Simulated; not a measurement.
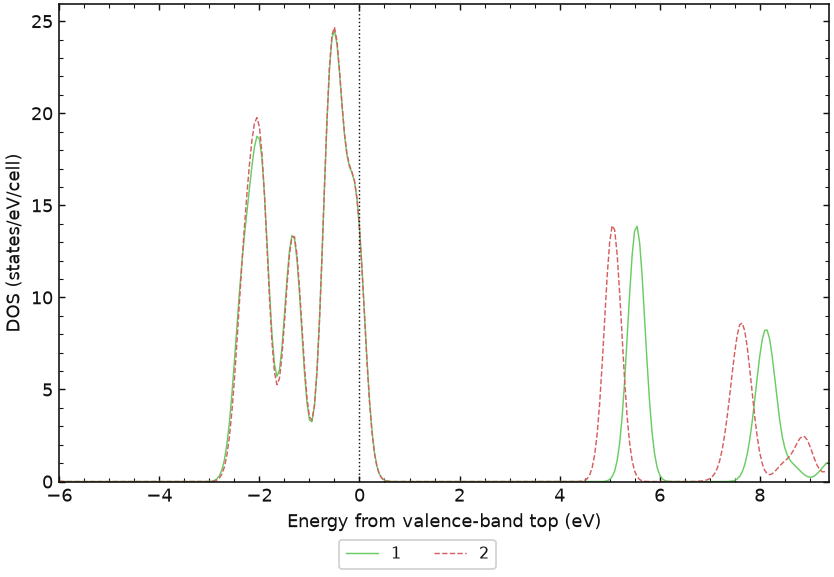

Densities of states of two runs on Rb₂TiF₆, space group Fm-3m, 9 atoms in the cell, each from its own valence-band top, built from the levels of each run's k mesh with Gaussians 0.4 eV wide, which blur the band edges.

Input of the base run:

```
crystal:
  lattice:
    - [0.0, 4.50043615, 4.50043615]
    - [4.50043615, 0.0, 4.50043615]
    - [4.50043615, 4.50043615, 0.0]
  atoms:
    - { symbol: F, position: [0.79, 0.21, 0.21] }
    - { symbol: F, position: [0.21, 0.79, 0.21] }
    - { symbol: F, position: [0.21, 0.79, 0.79] }
    - { symbol: F, position: [0.79, 0.21, 0.79] }
    - { symbol: F, position: [0.21, 0.21, 0.79] }
    - { symbol: F, position: [0.79, 0.79, 0.21] }
    - { symbol: Ti, position: [0.0, 0.0, 0.0] }
    - { symbol: Rb, position: [0.25, 0.25, 0.25] }
    - { symbol: Rb, position: [0.75, 0.75, 0.75] }
  symmetry: { tolerance: 0.0003 }
kpoints:
  mp_grid: { grid: [4, 4, 4], shift: [0, 0, 0] }
magnetization:
  spin_polarized: false
scf:
  occupations: { method: fermi_dirac }
hamiltonian:
  pseudopotentials: { kind: paw }
  xc: r2scan
basis:
  ecutwfc: 500
output:
  forces: true
  stress: true
  eigenvalues: true
```

Launched with:
```bash
dft run input.yaml --threads 1 --pin off --max-ram 2560MiB --backend cpu --events-out ev --progress --plain --runs-dir out
```

The second run changes scf.convergence.dr2_threshold from the default to 1e-08 and hamiltonian.xc from r2scan to pbe.

### Which curve is the changed run?

Curve 2. The base run has a gap of 5.49 eV on its mesh; the changed run has a gap of 5.01 eV on its mesh.

On the base run: The structure was built from a prototype or by substitution, so it need not be a known phase. The atoms aren't at rest in this cell (largest force 0.3 eV/Å), so the relaxed material can differ.

Cost: of two timed runs behind this (inputs of 9 atoms), the shorter took 3.9 s of wall time and the longer 8.7 s, on one thread of Arm Neoverse V2. The hosts were shared with other jobs. The program was a development build.
